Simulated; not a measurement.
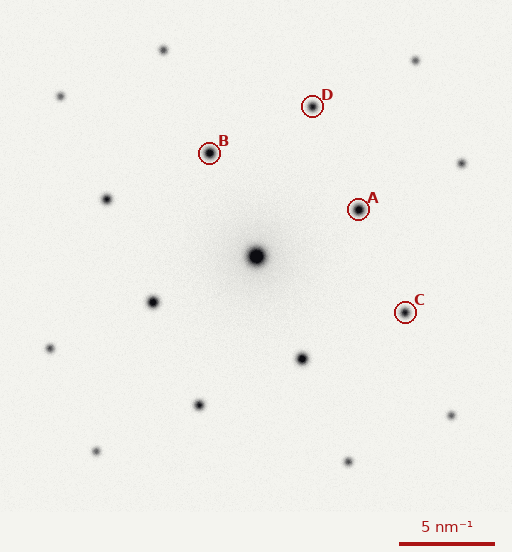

Computed electron diffraction pattern, 200 kV, single scattering only, B = 0.3 Å². The zone axis points towards the electron source and the pattern is seen from the source side.

The sample is Fe, space group Fd-3m (No. 227), a = 4.75 Å. Structure: the end point of a relaxation with the program, DFT, LDA (PW92), plane waves (420 eV) with PAW, scalar-relativistic; the starting structure was generated, so it need not be a known form of this composition.

Spot A is indexed -2 -2 0 and spot B 2 -2 0.

### Give hkl for C, D.

C = A − B = -4 0 0 (d = 1.189 Å). D = A + B = 0 -4 0 (d = 1.189 Å).

### Which zone axis is this?

The cross product of A and B is parallel to [001]; every spot obeys hu + kv + lw = 0.

Time and hardware: the run behind this (2 atoms in its input) took 29 s of wall time on 2 threads (processor not recorded). The program was a development build.
